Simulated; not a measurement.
A series of calculations on Al49N48

### Relaxation

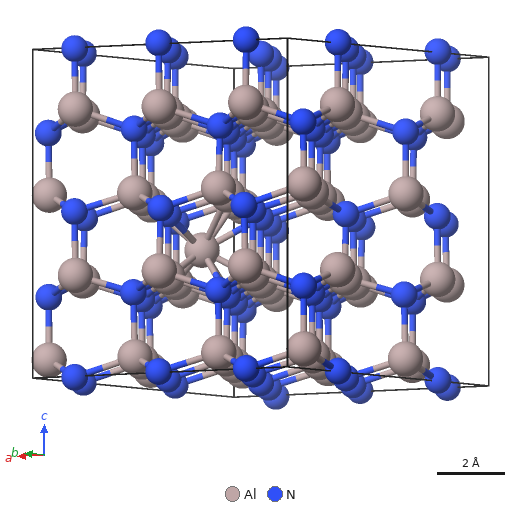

Starting structure of a defect cell of composition Al49N48 (cell charge +1). A ball-and-stick model of the cell of the calculation (origin shifted), seen from a free direction.

These are results of an electronic-structure code, DFT, PBEsol, PAW, plane waves, not measurements.

Set-up: plane-wave cutoff 420 eV; k-point mesh 1 × 1 × 1; mesh shifted by (0.25, 0.25, 0.25); no spin polarisation; atoms relaxed in a fixed cell; force threshold 0.03 eV/Å; at most 80 steps.

```xyz
97
Lattice="9.3414 0.0000 0.0000 0.0000 10.7866 0.0000 0.0000 0.0000 9.9671" Properties=species:S:1:pos:R:3 pbc="T T T"
Al    1.5611    0.9028    2.4624
Al    1.5560    0.9040    7.4812
Al    9.3049    3.6094    2.4549
Al    9.3138    3.5654    7.4649
Al    4.6439    0.9099    2.4799
Al    4.6945    0.8671    7.4937
Al    3.1312    3.5847    2.4667
Al    3.1277    3.5902    7.4702
Al    1.5499    6.2568    2.4658
Al    1.5884    6.2715    7.4311
Al    9.3327    9.0108    2.4727
Al    9.3386    8.9876    7.4762
Al    7.8063    0.8842    2.5212
Al    7.7706    0.9003    7.4991
Al    6.2554    3.5736    2.4912
Al    6.2304    3.5875    7.4409
Al    4.6900    6.3060    2.4844
Al    4.6659    6.2626    7.4574
Al    3.1322    8.9799    2.4766
Al    3.1274    9.0034    7.4644
Al    7.7777    6.2986    2.5015
Al    7.7513    6.3050    7.4629
Al    6.2055    8.9769    2.4578
Al    6.2103    8.9847    7.4334
Al    0.0193    1.8016    4.9640
Al    0.0242    1.8041    0.0202
Al    3.0836    1.8148    4.9777
Al    3.1137    1.8109    9.9633
Al    1.5751    4.5060    4.9187
Al    1.5836    4.4754    9.9459
Al    9.3338    7.1985    4.9722
Al    0.0080    7.1885    0.0155
Al    6.2355    1.7778    4.9631
Al    6.2447    1.7979    0.0019
Al    4.6624    4.4953    4.9446
Al    4.6392    4.4881    0.0253
Al    3.1027    7.1898    4.9537
Al    3.1342    7.2015    9.9414
Al    1.5366    9.8825    4.9974
Al    1.5305    9.8761    9.9546
Al    7.7836    4.4805    5.0145
Al    7.7683    4.5203    9.9393
Al    6.2342    7.1750    4.9720
Al    6.2515    7.2034    0.0056
Al    4.6915    9.8876    4.9601
Al    4.6791    9.9137    9.9439
Al    7.7662    9.8897    4.9389
Al    7.7748    9.8802    0.0124
Al    6.2141    5.3723    5.8858
N     0.0306    1.7711    1.9046
N     0.0407    1.7874    6.8787
N     3.1351    1.7828    1.8830
N     3.1114    1.8057    6.9014
N     1.5460    4.4915    1.8877
N     1.5368    4.4921    6.8555
N     9.3259    7.1874    1.8952
N     9.2903    7.1629    6.8735
N     6.2152    1.8012    1.9184
N     6.1982    1.8161    6.8809
N     4.6698    4.4816    1.8572
N     4.6602    4.4982    6.8622
N     3.1192    7.1609    1.9200
N     3.1075    7.1823    6.8858
N     1.5293    9.8580    1.8884
N     1.5898    9.8830    6.8394
N     7.7996    4.4981    1.8946
N     7.7795    4.4652    6.8500
N     6.2329    7.1703    1.8824
N     6.2001    7.1963    6.8822
N     4.7004    9.9074    1.9087
N     4.6339    9.8986    6.8611
N     7.8032    9.8766    1.8491
N     7.7876    9.9090    6.8727
N     1.5572    0.8891    4.3923
N     1.5409    0.8509    9.3743
N     0.0205    3.5957    4.4027
N     9.3140    3.5845    9.3421
N     4.6670    0.8856    4.3642
N     4.6853    0.8960    9.3785
N     3.1288    3.5944    4.3751
N     3.0861    3.5963    9.3730
N     1.5649    6.2819    4.3701
N     1.5623    6.2753    9.3513
N     0.0262    8.9768    4.3808
N     0.0256    9.0052    9.3584
N     7.7618    0.9009    4.3688
N     7.7949    0.8979    9.3816
N     6.2268    3.5986    4.3928
N     6.2406    3.6443    9.3539
N     4.6633    6.2725    4.3975
N     4.6975    6.2584    9.3716
N     3.1078    9.0392    4.3663
N     3.0845    8.9827    9.3519
N     7.7894    6.3012    4.4052
N     7.7800    6.2814    9.3753
N     6.2519    9.0037    4.4110
N     6.2294    8.9917    9.3698
```

**Predict the outcome.**

After 12 geometry steps the energy has fallen by 6.629 eV per cell of the calculation. Largest force component: 6.3 eV/Å at the start, 0.023 eV/Å at the end. N61 moves most: 0.72 Å roughly along +c. Largest moves by element: N 0.72 Å, Al 0.62 Å. The lattice vectors keep their values. Near-neighbour distances that change, for instance: Al35–N61 1.918 → 3.229 Å, Al36–N61 3.130 → 2.300 Å, Al49–N94 2.353 → 2.916 Å, Al49–N88 2.318 → 2.849 Å. New near contacts form: Al36–N61 (3.13 → 2.30 Å). Near contacts open: Al35–N61 (1.92 → 3.23 Å). Among the angles between lasting bonds that change: Al49–Al35–N80 169.9° → 124.0°, Al8–N61–Al49 170.1° → 136.1°, Al16–N61–Al18 110.7° → 133.8°. The run took 3.2 min on 7 threads of Arm Neoverse-V2, peak memory 1.9 GiB.

History of the run:

| step | E − E(0), meV/atom | largest force component, eV/Å |
| --- | --- | --- |
| 0 | 0.00 | 6.2860 |
| 1 | -40.00 | 3.3062 |
| 2 | -61.48 | 2.2900 |
| 3 | -65.82 | 0.5657 |
| 4 | -66.51 | 0.1181 |
| 5 | -66.58 | 0.0718 |
| 6 | -66.79 | 0.1315 |
| 7 | -66.97 | 0.2051 |
| 8 | -67.35 | 0.4280 |
| 9 | -68.22 | 0.1368 |
| 10 | -68.28 | 0.3212 |
| 11 | -68.32 | 0.0820 |
| 12 | -68.34 | 0.0227 |

The end point in the same view:

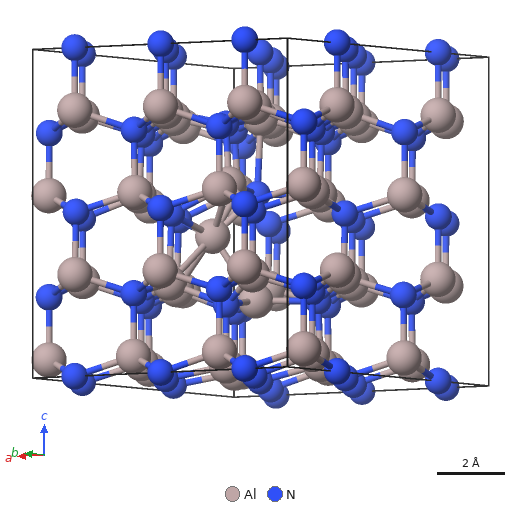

Limits of the set-up: the cell is charged, on a uniform background, and energies carry no finite-size correction.

### Relaxation

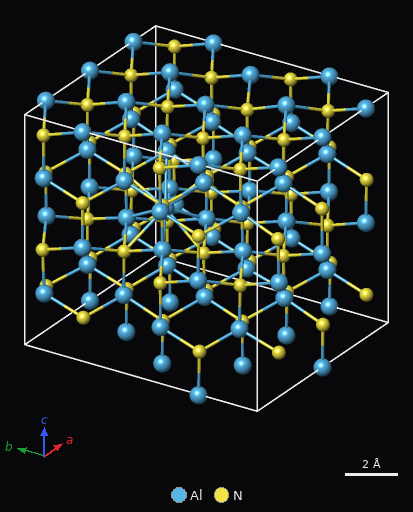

This is the input geometry for a relaxation of a defect cell of composition Al$_{49}$N$_{48}$ (cell charge +3). Style: ball-and-stick. Shown: the cell of the calculation (origin shifted), from a free direction.

The calculation used an electronic-structure code, DFT, PBEsol, PAW, plane waves.

Settings: plane-wave cutoff 420 eV; k-point mesh 1 × 1 × 1; mesh shifted by (0.25, 0.25, 0.25); no spin polarisation; atoms relaxed in a fixed cell; force threshold 0.03 eV/Å; at most 80 steps.

```xyz
97
Lattice="9.3414 0.0000 0.0000 0.0000 10.7866 0.0000 0.0000 0.0000 9.9671" Properties=species:S:1:pos:R:3 pbc="T T T"
Al    1.5611    0.9028    2.4624
Al    1.5560    0.9040    7.4812
Al    9.3049    3.6094    2.4549
Al    9.3138    3.5654    7.4649
Al    4.6439    0.9099    2.4799
Al    4.6945    0.8671    7.4937
Al    3.1312    3.5847    2.4667
Al    3.1277    3.5902    7.4702
Al    1.5499    6.2568    2.4658
Al    1.5884    6.2715    7.4311
Al    9.3327    9.0108    2.4727
Al    9.3386    8.9876    7.4762
Al    7.8063    0.8842    2.5212
Al    7.7706    0.9003    7.4991
Al    6.2554    3.5736    2.4912
Al    6.2304    3.5875    7.4409
Al    4.6900    6.3060    2.4844
Al    4.6659    6.2626    7.4574
Al    3.1322    8.9799    2.4766
Al    3.1274    9.0034    7.4644
Al    7.7777    6.2986    2.5015
Al    7.7513    6.3050    7.4629
Al    6.2055    8.9769    2.4578
Al    6.2103    8.9847    7.4334
Al    0.0193    1.8016    4.9640
Al    0.0242    1.8041    0.0202
Al    3.0836    1.8148    4.9777
Al    3.1137    1.8109    9.9633
Al    1.5751    4.5060    4.9187
Al    1.5836    4.4754    9.9459
Al    9.3338    7.1985    4.9722
Al    0.0080    7.1885    0.0155
Al    6.2355    1.7778    4.9631
Al    6.2447    1.7979    0.0019
Al    4.6624    4.4953    4.9446
Al    4.6392    4.4881    0.0253
Al    3.1027    7.1898    4.9537
Al    3.1342    7.2015    9.9414
Al    1.5366    9.8825    4.9974
Al    1.5305    9.8761    9.9546
Al    7.7836    4.4805    5.0145
Al    7.7683    4.5203    9.9393
Al    6.2342    7.1750    4.9720
Al    6.2515    7.2034    0.0056
Al    4.6915    9.8876    4.9601
Al    4.6791    9.9137    9.9439
Al    7.7662    9.8897    4.9389
Al    7.7748    9.8802    0.0124
Al    6.2141    5.3723    5.8858
N     0.0306    1.7711    1.9046
N     0.0407    1.7874    6.8787
N     3.1351    1.7828    1.8830
N     3.1114    1.8057    6.9014
N     1.5460    4.4915    1.8877
N     1.5368    4.4921    6.8555
N     9.3259    7.1874    1.8952
N     9.2903    7.1629    6.8735
N     6.2152    1.8012    1.9184
N     6.1982    1.8161    6.8809
N     4.6698    4.4816    1.8572
N     4.6602    4.4982    6.8622
N     3.1192    7.1609    1.9200
N     3.1075    7.1823    6.8858
N     1.5293    9.8580    1.8884
N     1.5898    9.8830    6.8394
N     7.7996    4.4981    1.8946
N     7.7795    4.4652    6.8500
N     6.2329    7.1703    1.8824
N     6.2001    7.1963    6.8822
N     4.7004    9.9074    1.9087
N     4.6339    9.8986    6.8611
N     7.8032    9.8766    1.8491
N     7.7876    9.9090    6.8727
N     1.5572    0.8891    4.3923
N     1.5409    0.8509    9.3743
N     0.0205    3.5957    4.4027
N     9.3140    3.5845    9.3421
N     4.6670    0.8856    4.3642
N     4.6853    0.8960    9.3785
N     3.1288    3.5944    4.3751
N     3.0861    3.5963    9.3730
N     1.5649    6.2819    4.3701
N     1.5623    6.2753    9.3513
N     0.0262    8.9768    4.3808
N     0.0256    9.0052    9.3584
N     7.7618    0.9009    4.3688
N     7.7949    0.8979    9.3816
N     6.2268    3.5986    4.3928
N     6.2406    3.6443    9.3539
N     4.6633    6.2725    4.3975
N     4.6975    6.2584    9.3716
N     3.1078    9.0392    4.3663
N     3.0845    8.9827    9.3519
N     7.7894    6.3012    4.4052
N     7.7800    6.2814    9.3753
N     6.2519    9.0037    4.4110
N     6.2294    8.9917    9.3698
```

> Predict the outcome.

After 5 geometry steps the energy has fallen by 8.652 eV per cell of the calculation. Largest force component: 9.7 eV/Å at the start, 0.03 eV/Å at the end. The largest moves, 0.33 Å, are those of Al41 and Al43. Al41 goes along [2 −1 −3]. By element the largest moves are Al 0.33 Å, N 0.16 Å. The cell stays as it was. Among the contacts that change: Al41–Al49 2.004 → 2.334 Å, Al35–Al49 2.016 → 2.333 Å, Al43–Al49 2.021 → 2.336 Å, Al41–N67 1.836 → 2.070 Å. Bond angles that change, for instance: Al41–N94–Al43 110.1° → 133.0°, Al35–N88–Al41 111.4° → 132.6°, N61–Al18–N69 112.0° → 96.0°.

The end point in the same view:

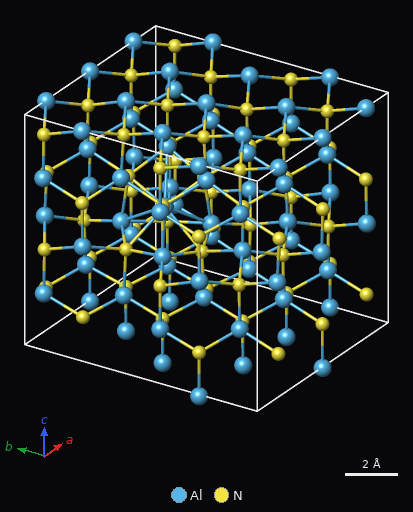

Limits of the set-up: the cell is charged, on a uniform background, and energies carry no finite-size correction.

### Defect

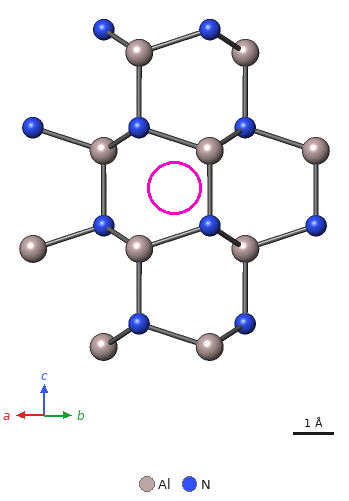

Perfect AlN. A ball-and-stick model of the atoms within 4.6 Å of one point, in a slice 4.2 Å thick across the line of sight, seen along [110].

Method: DFT, PBEsol, PAW, plane waves. Settings: plane-wave cutoff 420 eV; k-point mesh 1 × 1 × 1; mesh shifted by (0.25, 0.25, 0.25); no spin polarisation. Fermi-Dirac smearing of 0.01 eV. A uniform background neutralises the charged cell. The axes drawn are those of the host's conventional cell.

An extra aluminium atom is put between the host's atoms (an interstitial) at the ringed place, in charge state +3. The supercell has 96 sites, and the atoms are relaxed at the host's cell.

Question: Predict the relaxed surroundings of the defect.

Answer: The Al atom starts at a place that has, in the undisturbed host, about 6 N at 2.03 to 2.37 Å, 6 Al at 2.03 to 2.37 Å around it and ends with 6 N at 1.91 to 2.27 Å. Of the host's atoms, an aluminium atom moves furthest from its site, by 0.32 Å. The Al atom itself moves about 0.06 Å from where it was put, the exact value depending on how a shift of the host is counted.

The relaxed defect, seen from the same direction:

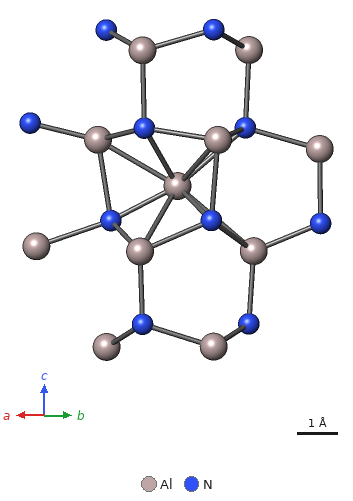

Limits of the set-up: the cell is charged, on a uniform background, and energies carry no finite-size correction.
